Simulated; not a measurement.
## NiGe₃: single-point calculation (part 3 of 3)

NiGe₃ (Pm-3m, 4 atoms in the cell); DFT r2SCAN, scalar-relativistic, plane waves, PAW, spin-polarised; cutoff 500 eV, 10×10×10 k-mesh, Gaussian smearing of 0.1 eV, collinear spins. The structure was built on a prototype by a generator; it need not be a known phase. It belongs to a series of runs on one base structure; here: large parallel starting moments.

```
this state was not tested for a lower state beside it, because the mixer in use, unlike msr1, does not test its closes by its own steps (another_mixer; see scf.mixing.algorithm and scf.lower_state_search)
SCF converged after 27 iterations
Magnetization: 0.0000 μB (30.0000 up, 30.0000 down)
Absolute magnetization: 0.0000 μB (∫|ρ↑−ρ↓|, with the PAW one-centre terms)
Spin contamination: 0.0000 ħ² per cell (⟨S²⟩ above its minimum at these occupations)
Per-site moments (μB) at R_I (Å): [(-4.874027026188717e-7, 1.1560770254372115), (-4.874027023378295e-7, 1.1560770254372115), (-4.87402702519382e-7, 1.1560770254372115), (1.0855864083879664e-5, 1.1560770254372115)]
Free energy (F): -18752.128644 eV
Harris-Foulkes:  -18752.128644 eV  (|F-HF|=1.20e-10)
Internal energy: -18752.120967 eV  (E = F + TS)
E sigma→0 (E₀):  -18752.124806 eV
Entropy (-TS):   -0.007676 eV (-1.919 meV/atom)
Fermi energy:    13.614905 eV
--- Per-component energies (eV) ---
  E_band       = -647.755970
  E_kinetic    = 618.055292
  E_local      = -10054.895095  (includes V_loc(G=0)·N_el)
  E_nonlocal   = 1904.476875
  E_hartree    = 4362.740936
  E_xc         = -285.794382
  E_vxc        = -320.973213  (∫ρ·V_xc dr)
  E_paw        = -7748.286957  (= ΣΔE_a)
  E_vpaw       = -1540.394385  (= ΣTr[D̂ρ^β])
  E_aug_tail   = 0.000267  (compensation charges beyond the density's cutoff)
  E_vtau       = 20.494867  (kinetic-family band-sum trace: ∫τ·v_τ [+ j·A + Jᵃ·Aᵃ] dr)
  E_ewald      = -7544.860536
  E_core_change = -3.557366  (= ΣΔE_core)
  E_smearing   = -0.007676  (= −TS)
  E_closure    = 0.000000  (closes the sum)
  Σ components = -18752.128644   (vs F -18752.128644, Δ=0.00e0)
--- Forces (eV/Å), atoms counted from 1 ---
  atom   1  Ge     0.00000000     0.00000000     0.00000000
  atom   2  Ge     0.00000000    -0.00000000     0.00000000
  atom   3  Ge     0.00000000    -0.00000000     0.00000000
  atom   4  Ni     0.00000000     0.00000000     0.00000000
  max |Σ_I F_I| component: 4.54e-29 eV/Å
--- Stress (GPa, compression-positive) ---
        1.575180      -0.000000       0.000000
        0.000000       1.575180      -0.000000
        0.000000       0.000000       1.575180
  P = ⅓ Tr σ = 1.5752 GPa (15.752 kbar)
--- Band table (eV; the first three rows and the last of 112) ---
  k-point 0 ↑: bands = ["-92.7455", "-51.7042", "-51.7042", "-51.7042", "-12.0603", "-12.0603", "-12.0603", "-12.0539", "-11.9510", "-11.9510", "-11.8776", "-11.8776", "-11.8776", "-11.8664", "-11.8664", "-11.7909", "-11.7896", "-11.7896", "-11.7896", "-0.8533", "8.0508", "8.0508", "9.1876", "9.1876", "9.1876", "12.0278", "12.0278", "12.0278", "12.8162", "12.8162", "14.0466", "17.2354", "17.2354", "17.2354", "19.7664", "19.7664", "19.7664", "22.6405"]
  k-point 1 ↑: bands = ["-92.7455", "-51.7043", "-51.7042", "-51.7042", "-12.0593", "-12.0542", "-12.0542", "-12.0495", "-11.9504", "-11.9473", "-11.8785", "-11.8779", "-11.8779", "-11.8698", "-11.8663", "-11.7964", "-11.7964", "-11.7940", "-11.7896", "-0.7568", "7.0075", "8.1274", "9.2563", "9.2563", "10.0152", "12.0313", "12.0334", "12.0334", "12.6900", "12.9081", "14.4638", "16.9834", "17.0234", "17.0234", "19.1298", "19.3446", "19.3446", "22.6934"]
  k-point 2 ↑: bands = ["-92.7455", "-51.7044", "-51.7042", "-51.7042", "-12.0568", "-12.0371", "-12.0366", "-12.0366", "-11.9485", "-11.9367", "-11.8809", "-11.8796", "-11.8787", "-11.8787", "-11.8661", "-11.8159", "-11.8159", "-11.8028", "-11.7896", "-0.4697", "5.5557", "8.3528", "9.4458", "9.4458", "10.8812", "12.0404", "12.0710", "12.0710", "12.3156", "13.0655", "15.7642", "16.2396", "16.2396", "16.4896", "17.8660", "19.1527", "19.1527", "22.8473"]
  k-point 55 ↓: bands = ["-92.7455", "-51.7044", "-51.7044", "-51.7044", "-12.0033", "-12.0033", "-12.0033", "-11.9700", "-11.9700", "-11.9700", "-11.9678", "-11.8869", "-11.8869", "-11.8869", "-11.8535", "-11.8535", "-11.7985", "-11.7985", "-11.7985", "4.9892", "4.9892", "4.9892", "6.4899", "8.1691", "8.1691", "8.1691", "12.2685", "12.2685", "12.4952", "12.7449", "12.7449", "12.7449", "22.5998", "22.5998", "22.9425", "22.9425", "22.9425", "28.4340"]
--- Löwdin populations: 4 sites ---
  site symbol       q [e]    m [muB]
     0     Ge     14.0903    -0.0000
     1     Ge     14.0903    -0.0000
     2     Ge     14.0903    -0.0000
     3     Ni     17.4818     0.0000
  spilling = 0.004123 (of n_electrons = 60.000000)
```

File populations.tsv
```
# site	symbol	l	j	q_up	q_dn
# orbitals = lowdin
# n_electrons = 60.000000
# spilling = 0.004123
0	Ge	0_4S	-	0.798728	0.798728
0	Ge	1_4P	-	1.247637	1.247638
0	Ge	2_3D	-	4.998779	4.998779
1	Ge	0_4S	-	0.798728	0.798728
1	Ge	1_4P	-	1.247637	1.247638
1	Ge	2_3D	-	4.998779	4.998779
2	Ge	0_4S	-	0.798728	0.798728
2	Ge	1_4P	-	1.247637	1.247638
2	Ge	2_3D	-	4.998779	4.998779
3	Ni	0_3S	-	0.996926	0.996926
3	Ni	0_4S	-	0.255649	0.255650
3	Ni	1_3P	-	2.998392	2.998392
3	Ni	2_3D	-	4.489923	4.489913
```

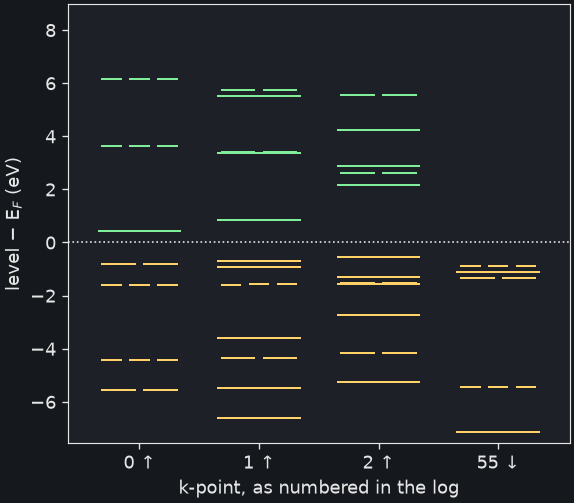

Fig. 1: Kohn–Sham levels near the Fermi level (dotted) at the few k-points that the log prints; levels within 0.02 eV of each other stand side by side. The system is metallic on the full mesh.

The run was set up as follows.

The input
```yaml
crystal:
  lattice:
    - [3.9634904449, 0.0, 0.0]
    - [0.0, 3.9634904449, 0.0]
    - [0.0, 0.0, 3.9634904449]
  atoms:
    - { symbol: Ge, position: [0.0, 0.5, 0.5] }
    - { symbol: Ge, position: [0.5, 0.0, 0.5] }
    - { symbol: Ge, position: [0.5, 0.5, 0.0] }
    - { symbol: Ni, position: [0.0, 0.0, 0.0], spin: 2.5 }
basis:
  ecutwfc: 500
kpoints:
  mp_grid: { grid: [10, 10, 10] }
hamiltonian:
  xc: r2scan
scf:
  occupations: { method: gaussian, width: 0.1 }
  lower_state_search: "off"
output:
  forces: true
  stress: true
  eigenvalues: true
  populations: true
magnetization:
  spin_polarized: true
```

Run as:
```bash
dft run input.yaml --threads 1 --pin off --max-ram 2560MiB --backend cpu --events-out ev --progress --plain --runs-dir out
```

Summary

- outcome: converged
- space group (tolerance 0.01 Å): Pm-3m (221)
- electrons treated: 60
- free energy: −18752.1286 eV
- Fermi energy: 13.615 eV
- gap on the k-point mesh: none (metallic)
- net moment of the cell: 0.00 μB
- integrated absolute moment: 0.00 μB
- pressure: 1.58 GPa
- largest force (length of the vector): under 0.001 eV/Å
- hardware: 1 thread of Arm Neoverse V2, 24 GiB of memory available, shared host
- wall time: 96 s
- peak memory: 0.62 GiB

The electronic state found may not be the lowest one. Warnings of the run: starting moments were lost or changed; no lower state was ruled out.
